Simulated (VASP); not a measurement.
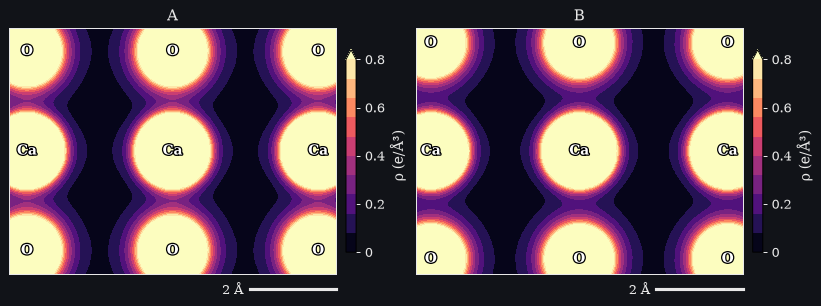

CaO. The valence electron density of two cells that differ in size and shape, on the (101̄) plane of each (indices in the axes of the calculation cell), at one length scale and on one colour scale: B has 14.6 Å³ an atom and A 13.0.

Space group I4/mmm; started from the rocksalt prototype, which need not be the ambient phase.

All numbers below come from DFT, r2SCAN, plane waves, PAW in VASP.

The larger cell:

```
CELL_PARAMETERS angstrom
0.00000 2.49345 2.35222
2.49345 0.00000 2.35222
2.49345 2.49345 0.00000
ATOMIC_POSITIONS crystal
Ca 0.00000 0.00000 0.00000
O 0.50000 0.50000 0.50000
```

The smaller cell: a = 3.362 Å, b = 3.362 Å, c = 3.255 Å, α = 61.05°, β = 61.05°, γ = 57.90°.

### What does the compression do to the bonding and the properties?

From the larger cell to the smaller, one Ca–O contact goes from 2.49 to 2.30 Å, and the density at its midpoint from 0.21 to 0.31 e/Å³; the pressure goes from −4.5 to 10 GPa; the Kohn–Sham gap goes from 4.0 eV to 4.0 eV.

Timing: of two timed runs behind this (r2SCAN single point; inputs of 2 atoms), the shorter needed 1.9 min of wall time and the longer 2.5 min, on one MPI rank of Intel Xeon Platinum 8488C. Launch command: `mpirun -np 1 vasp_std`. The hosts were shared with other jobs, which can slow a run.
